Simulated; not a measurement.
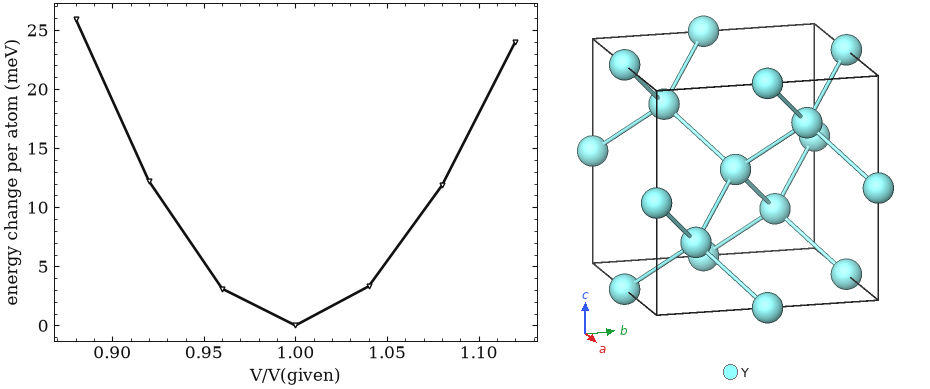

Plotted: energy change per atom against V/V(given) for Y, space group Fd-3m (No. 227). The conventional cell is drawn beside the plot.

Structure:
```
Y
1.0
     0.00000    3.41241    3.41241
     3.41241    0.00000    3.41241
     3.41241    3.41241    0.00000
Y
2
Cartesian
  0.8531 0.8531 0.8531
  5.9717 5.9717 5.9717
```

Calculation: plane-wave DFT, scalar-relativistic PAW made under PBE with cores redone for the functional, no dispersion; the given relaxed cell is scaled uniformly, energy at zero smearing counts from the unscaled cell, pressure at the given Fermi-Dirac smearing is positive in compression. Level: PBEsol, no spin polarisation.

- wave cutoff: 420 eV
- smearing width: 0.1 eV
- k mesh: 9×9×9

V(given) is 39.74 Å³/atom.

Where is the energy change per atom lowest, and are there other minima?

Answer. The lowest computed point is at V/V(given) 1.00 (0.00 meV), in a single well.

What does the calculation give for the volume at zero pressure from a fit of the pressures?

Answer. 39.9 Å³/atom.

Timing: 7 timed runs behind this (PBEsol equation of state; inputs of 2 atoms) needed 1 to 2.2 s of wall time each (median 1.9 s), on 2 threads of Arm Neoverse V2. The hosts were shared, and the program was a development build.
